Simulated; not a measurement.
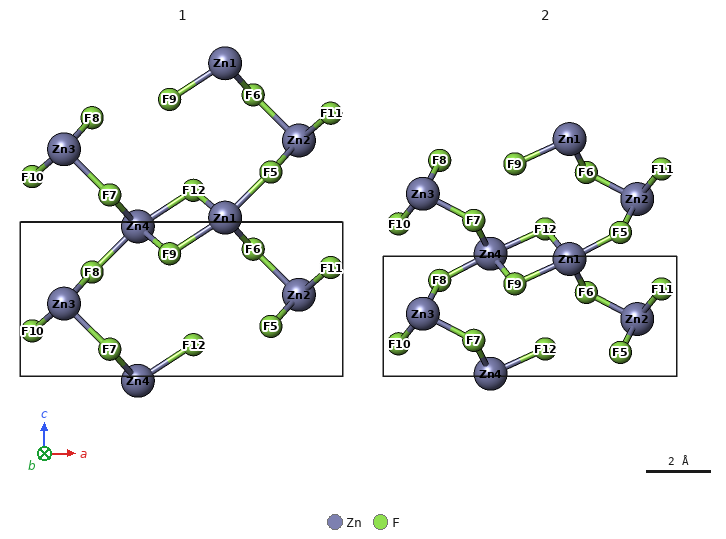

Two geometries of solid ZnF2 (a generated structure, set up in Pnma) (coarse preliminary run), drawn at one scale. One is the start of a relaxation, the other its converged end. The picture is a ball-and-stick view of the cell of the calculation, repeated 1 × 1 × 2 with one cell outlined, seen along the b axis.

These are results of DFT PBE, scalar-relativistic, plane waves, PAW, not measurements. (plane-wave cutoff 420 eV; k-point mesh 2 × 6 × 4; occupations gaussian; smearing width 0.1 eV; no spin polarisation; cell and atoms relaxed; force threshold 0.04 eV/Å; at most 70 steps)

Which of the two is the end point?

Answer. Structure 1 is the relaxed one. The largest moves relative to the cell, 0.68 Å, are those of F5, F6, F7 and F8. F5 goes roughly along [−1 0 3]. By element the largest moves are F 0.68 Å, Zn 0.25 Å. Cell: a 9.297 → 10.212 Å (+9.8 %), b 2.798 → 3.175 Å (+13.5 %), c 3.803 → 4.892 Å (+28.6 %). Volume +60.3 %. Near-neighbour distances that change, for instance: Zn1–F6 1.833 → 2.078 Å, Zn1–F5 1.820 → 2.047 Å, Zn1–F12 1.861 → 2.069 Å, Zn1–F9 1.901 → 2.098 Å. Among the angles between lasting bonds that change: F7–Zn3–F11 176.8° → 168.2°, Zn3–F8–Zn4 121.7° → 130.1°, F7–Zn3–F10 97.5° → 92.9°. The space group stays Pnma (No. 62). After 13 accepted moves (17 points after the start) the energy has fallen by 762 meV per atom. The largest force component goes from 2.6 to 0.016 eV/Å. Pressure: 87.05 GPa at the start and 0.02 GPa at the end. The SCF was repeated 4 times at an unchanged geometry on a basis and grid sized afresh for the cell, which shifted the energy by 90.7 meV per atom at most. Cost: 5 min on 1 thread of Arm Neoverse V1 (shared host), peak memory 0.5 GiB.
